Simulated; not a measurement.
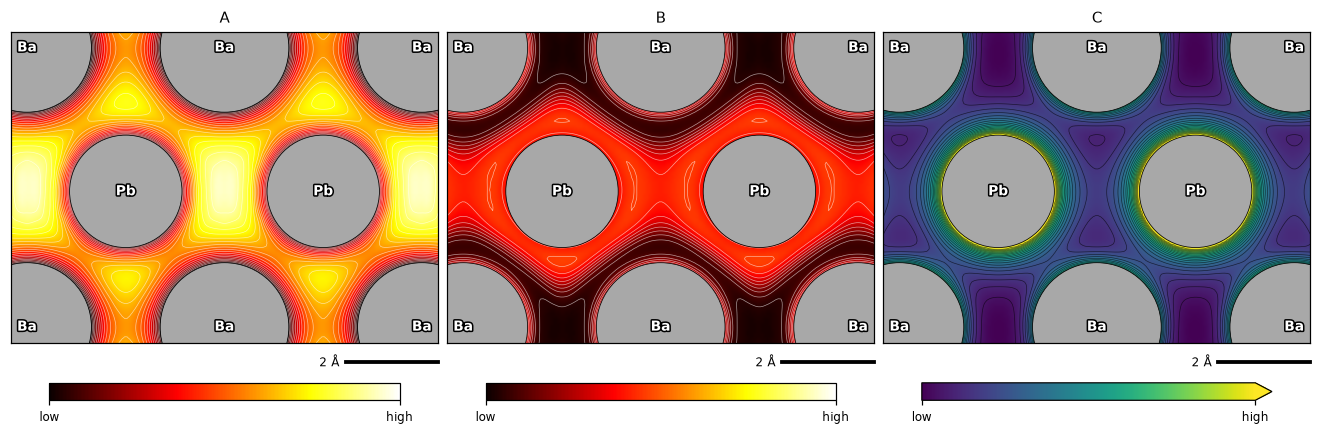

BaPb: 3 fields on the (101) plane of the conventional cell, with unlabelled colour scales. Grey discs cover the atomic cores.

Space group P4mm; started from the CsCl prototype, which need not be the ambient phase; changed on purpose from its base cell (atom 2 (Pb) moved 0.12 A along x).

These are results of DFT r2SCAN, scalar-relativistic, plane waves, PAW, not measurements.

Which field does each panel show? The fields are: electron localisation function, electrostatic potential energy of an electron and valence pseudo-density.

Answer. Panel A: electrostatic potential energy of an electron (low next to the atoms, rising into the space between them). Panel B: electron localisation function. Panel C: valence pseudo-density. From the grid: Ba–Pb (3.65 Å): the density is about 0.09 e/Å³ at the midpoint; the ELF is about 0.15 at the midpoint (no localised pair shows between them). Ba–Pb (3.79 Å): ρ is about 0.08 e/Å³ halfway; the ELF is about 0.15 at the midpoint (no shared electron pair shows on this line).

Time and hardware: the r2SCAN single point behind this (2 atoms in its input) took 13 s of wall time on 2 threads of Arm Neoverse V2, with a peak memory of 0.58 GiB. The host was shared, so the time is rough. The program was a development build.
